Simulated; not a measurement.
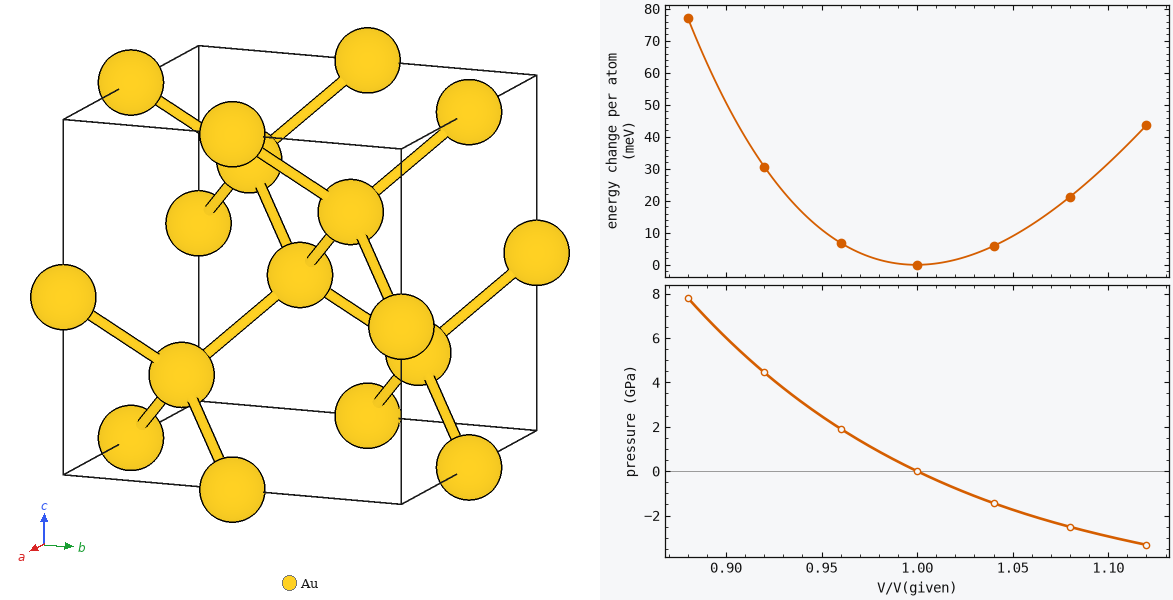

The plot gives the computed energy change per atom and pressure against V/V(given) for Au, space group Fd-3m (No. 227). The conventional cell is drawn beside the plot.

Structure:
```cif
data_structure
_symmetry_space_group_name_H-M 'P 1'
_symmetry_Int_Tables_number 1
_cell_length_a 4.4302
_cell_length_b 4.4302
_cell_length_c 4.4302
_cell_angle_alpha 60.000
_cell_angle_beta 60.000
_cell_angle_gamma 60.000
_cell_volume 61.48
loop_
_atom_site_label
_atom_site_type_symbol
_atom_site_fract_x
_atom_site_fract_y
_atom_site_fract_z
_atom_site_occupancy
Au1 Au 0.12500 0.12500 0.12500 1
Au2 Au 0.87500 0.87500 0.87500 1
```

How it was computed, with an electronic-structure code: plane-wave DFT, scalar-relativistic PAW made under PBE with cores redone for the functional, no dispersion; the given relaxed cell is scaled uniformly, energy at zero smearing counts from the unscaled cell, pressure at the given Fermi-Dirac smearing is positive in compression. Level: RPBE, no spin polarisation.

- wave cutoff: 420 eV
- smearing width: 0.1 eV
- k mesh: 10×10×10

V(given) is 30.74 Å³/atom.

What equilibrium volume and bulk modulus follow from the curve?

A third-order Birch–Murnaghan fit gives V0 = 30.73 Å³/atom, B0 = 41.3 GPa and B′ = 6.3.

How does the pressure vary with V/V(given)?

It falls from 7.81 GPa at V/V(given) 0.88 to −3.32 GPa at 1.12, and changes sign near 1.00.

Timing: 7 timed runs behind this (RPBE equation of state; inputs of 2 atoms) took 1.8 to 2.9 s of wall time each (median 2.3 s), on 2 threads of Arm Neoverse V1. Launch command: `dft run input.yaml --threads 2 --pin off --max-ram 5120MiB --backend cpu --events-out ev --progress --plain --runs-dir out`. The hosts were shared, and the program was a development build.
